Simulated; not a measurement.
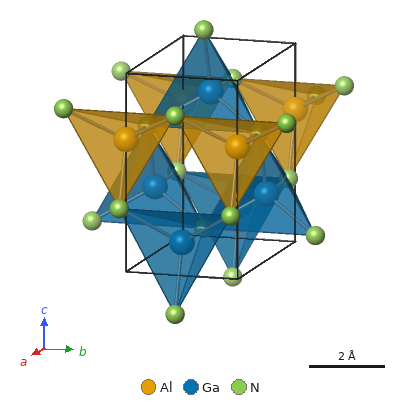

The structure above is drawn in polyhedral style and viewed slightly off an axis. Thin lines show the conventional unit cell, with boundary atoms drawn in all their periodic places. Some atoms of the next cells are drawn as well.

AlGa₃N₄, space group Pm (No. 6), a = 5.139 Å, b = 3.163 Å, c = 5.477 Å, α = 90.00°, β = 90.04°, γ = 90.00°. The structure was taken from a structure type filled with these elements by a generator (whether the compound takes this form wasn't checked). Earlier steps of the study may have refined or changed the cell and positions. It was run through an electronic-structure code as a DFT input.

This one geometry was computed with an electronic-structure code (DFT, plane waves, PAW) at five levels of theory: r2SCAN, PBE0, PBE with spin-orbit coupling, HSE06 and PBE. It was relaxed beforehand with r2SCAN.

Question: Which level gives the highest pressure at this volume, and what does that say about its equilibrium volume?

Answer: Highest: PBE with spin-orbit coupling (5.8 GPa) and PBE (5.8 GPa), which points to the largest equilibrium volume. Lowest, with the smallest volume: r2SCAN (0.0 GPa), PBE0 (-0.3 GPa) and HSE06 (-0.2 GPa). Levels within 0.5 GPa of each other can't be told apart.

Question: How does the band gap change with the level of theory?

Answer: PBE with spin-orbit coupling: a gap of 2.43 eV, direct; PBE: a gap of 2.43 eV, direct; r2SCAN: a gap of 2.89 eV, direct; HSE06: a gap of 3.73 eV, direct; PBE0: a gap of 4.44 eV, direct.

Question: Collect the results in a table.

Answer:
| level | cutoff (eV) | k-mesh of the run's cell | gap (eV) | pressure (GPa) |
| --- | --- | --- | --- | --- |
| r2SCAN | 500 | 6×8×6 | 2.89 | 0.0 |
| PBE0 | 420 | 4×4×4 | 4.44 | -0.3 |
| PBE with spin-orbit coupling | 420 | 6×8×6 | 2.43 | 5.8 |
| HSE06 | 420 | 4×4×4 | 3.73 | -0.2 |
| PBE | 420 | 6×8×6 | 2.43 | 5.8 |

Gaps are taken on the k-mesh, the band path or extra points of each run.

Timing: 5 timed runs behind this (inputs of 8 atoms) took 20 to 95 s of wall time each (median 66 s), on 2 threads of AMD EPYC 7R13 (Zen 3), plus one NVIDIA H100 GPU for 3 of the runs. Of these: PBE band structure, 20 s on 2 threads; r2SCAN single point, 27 s on 2 threads; PBE0 single point, 68 s on one NVIDIA H100 GPU, with 2 threads; HSE06 single point, 95 s on one NVIDIA H100 GPU, with 2 threads. The times give a sense of scale, and aren't a controlled comparison. The hosts were shared, and the program was a development build.
